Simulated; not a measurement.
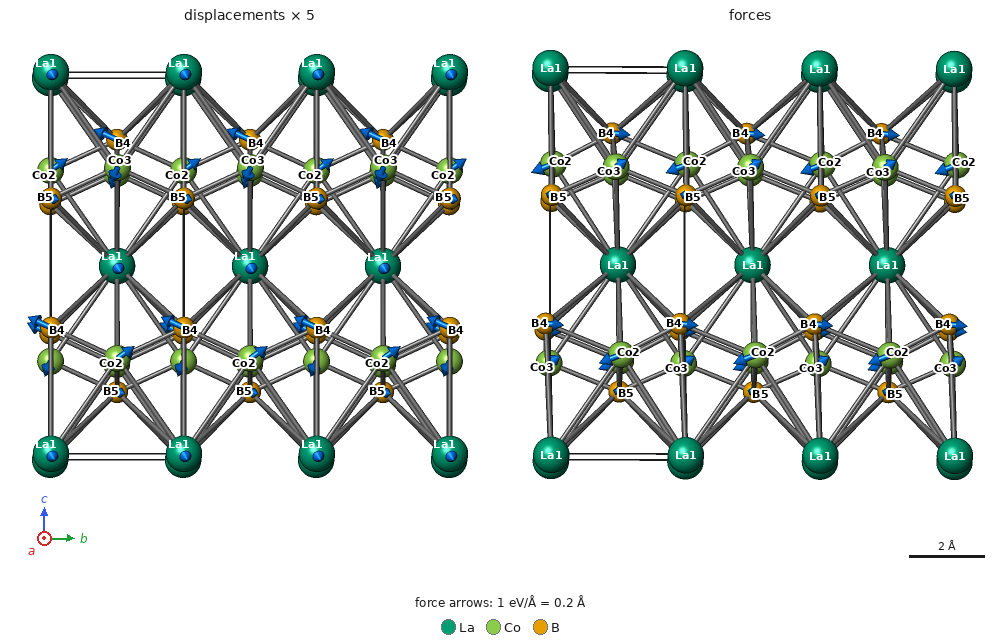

Left: a crystal of LaCo$_{2}$B$_{2}$ (built on the ThCr2Si2 type), with blue arrows for the displacements applied to it (without the part that the change of the cell carries along). Right: the displaced structure with the computed forces. Besides, the cell is strained by +1.6 % along [1 −2 1], +1.1 % along [1 −3 −1], +0.5 % along [2 1 0] (volume +3.2 %). The picture is a ball-and-stick view of the conventional cell (2 times the calculation's cell), repeated 1 × 3 × 1 with one cell outlined, seen from a free direction. Lengths and directions refer to the drawn axes.

All numbers below come from DFT r2SCAN, scalar-relativistic, plane waves, PAW. Settings: plane-wave cutoff 500 eV; k-point mesh 12 × 12 × 12; occupations gaussian; smearing width 0.05 eV; collinear spin.

> Where do the forces point?

Atoms are displaced by up to 0.15 Å (root mean square over those that move 0.11 Å) relative to the cell: B4 0.15 Å roughly along [−2 −3 1], Co2 0.12 Å roughly along [0 3 1], La1 0.08 Å roughly along [3 1 −1]. No relaxation follows. It costs 102 meV per atom. Pressure: −0.1 GPa before, −3.1 GPa after. The principal stresses (compression positive) are 3.3 GPa roughly along [1 3 1], −5.5 GPa roughly along a, −7.1 GPa along [1 −2 1]. The largest force is 3.3 eV/Å, on Co2, in a general direction near −b. The forces mostly point back along the displacements (cosine −0.87). It is metallic before and after. Among the bonded contacts that change: B–Co 1.973 → 1.796 to 2.200 Å, B–La 3.074 → 2.891 to 3.204 Å, Co–La 3.134 → 3.044 to 3.298 Å, B–La 3.402 → 3.423 to 3.551 Å. The space group (tolerance 0.01 Å) goes from I4/mmm (No. 139) to P1 (No. 1).

Wall times with 5 atoms in the input: r2SCAN fixed-volume relaxation, 78 s; r2SCAN single point, 4.7 min. They ran on 4 threads of Intel Xeon Platinum 8488C (Sapphire Rapids). Launch command: `dft run input.yaml --threads 4 --pin off --max-ram 8192MiB --backend cpu --events-out ev --progress --plain --runs-dir out`. This isn't a like-for-like benchmark. The hosts were shared, and the program was a development build.
